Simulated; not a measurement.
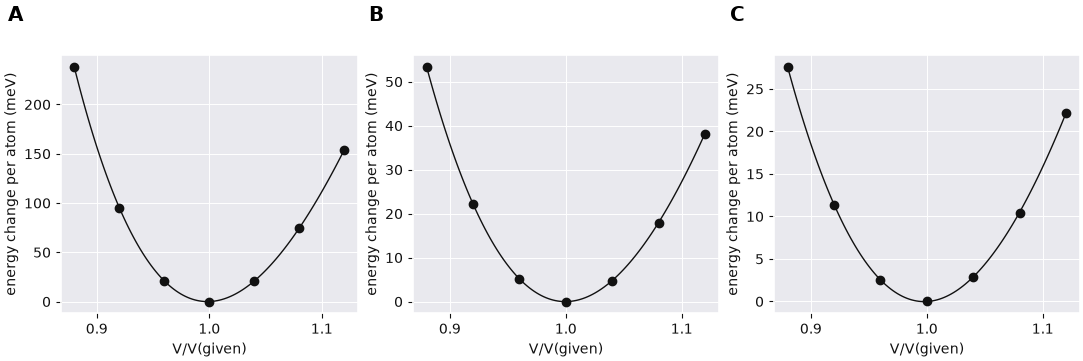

Each panel shows the energy change per atom against V/V(given) for one of these solids: Ba, Im-3m (No. 229), 53.9 Å³/atom; Be, P6_3/mmc (No. 194), 7.6 Å³/atom; Rh, Fm-3m (No. 225), 13.2 Å³/atom.

How it was computed, with an electronic-structure code: plane-wave DFT, scalar-relativistic PAW made under PBE with cores redone for the functional, no dispersion; the given relaxed cell is scaled uniformly, energy at zero smearing counts from the unscaled cell, pressure at the given Fermi-Dirac smearing is positive in compression. Level: LDA, no spin polarisation.

**Match the panels to the solids.**

A is Rh (energy change per atom from 0 meV to 238 meV, V0 13.22 Å³/atom, B0 318 GPa); B is Be (energy change per atom from 0.00 meV to 53.32 meV, V0 7.548 Å³/atom, B0 132 GPa); C is Ba (energy change per atom from 0.00 meV to 27.56 meV, V0 53.73 Å³/atom, B0 10.2 GPa).

Timing: 21 timed runs behind this took 0.73 to 1.6 s of wall time each (median 0.87 s), on 4 threads (processor not recorded). The program was a development build.
